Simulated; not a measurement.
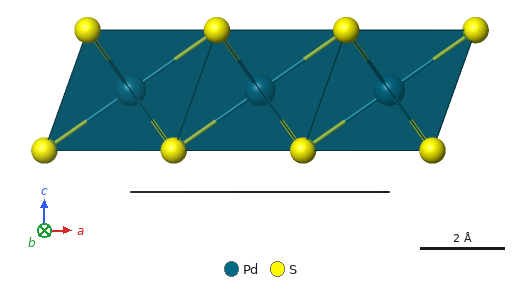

Starting structure of a free-standing layer of PdS2 (a generated structure, set up in P-3m1) (coarse preliminary run). A polyhedral model of the 2 × 2 repeat of the cell, outlined in the plane, without the vacuum, seen along the b axis.

Method: DFT PBE, scalar-relativistic, plane waves, PAW.

Input file:
```yaml
crystal:
  lattice:
    - [3.5983, 0.0, 0.0]
    - [-1.79915, 3.11622, 0.0]
    - [0.0, 0.0, 17.0]
  atoms:
    - { symbol: Pd, position: [0.0, 0.0, 0.5] }
    - { symbol: S, position: [0.33333333, 0.66666667, 0.41471373] }
    - { symbol: S, position: [0.66666667, 0.33333333, 0.58528627] }
  periodic: [true, true, false]
basis:
  ecutwfc: 420
kpoints:
  mp_grid: { grid: [6, 6, 1] }
hamiltonian:
  xc: pbe
scf:
  occupations: { method: gaussian, width: 0.1 }
  lower_state_search: "off"
output:
  forces: true
  stress: true
  eigenvalues: true
relax:
  adjacent_minimum: "off"
  f_tol: 0.04
  max_steps: 70
  cell: { stress_2d_tol: 0.16 }
```

Run as
```bash
dft run input.yaml --threads 1 --pin off --max-ram 2048MiB --backend cpu --events-out ev --progress --plain --runs-dir out
```

Question: Where does the relaxation end?

Answer: The energy falls by 166 meV per atom in 3 accepted moves (4 points after the start). The largest force component goes from 1.9 to 0.0017 eV/Å. At 1 point the geometry stayed and the basis and grid were re-selected for the new cell (energy shift of 0.1 meV per atom at most each time). The largest moves, 0.21 Å, are those of S2 and S3. S2 goes along the normal (+c). Pd stays in place. In the plane the drawn cell goes a 7.197 → 7.113 Å (−1.2 %), b 7.197 → 7.113 Å (−1.2 %). Near-neighbour distances that change, for instance: Pd1–S2 2.533 → 2.397 Å. Among the angles between lasting bonds that change: Pd1–S3–Pd1 90.5° → 95.8°, S2–Pd1–S3 89.5° → 84.2°, S2–Pd1–S2 90.5° → 95.8°. The program noted that it reset the height of the cell. Cost: 20 s on 1 thread of Intel(R) Xeon(R) Platinum 8488C (Sapphire Rapids), with other jobs on the host, peak memory 0.49 GiB.

Final geometry:

```
Pd S
1.0
     3.55650    0.00000    0.00000
    -1.77825    3.08002    0.00000
     0.00000    0.00000   29.59947
Pd S
1 2
Direct
  0.00000 0.00000 0.28717
  0.33333 0.66667 0.24537
  0.66667 0.33333 0.32896
```

After the run, drawn alike:

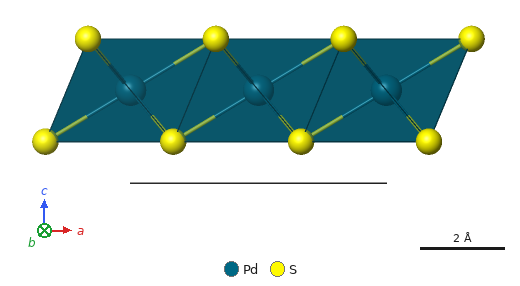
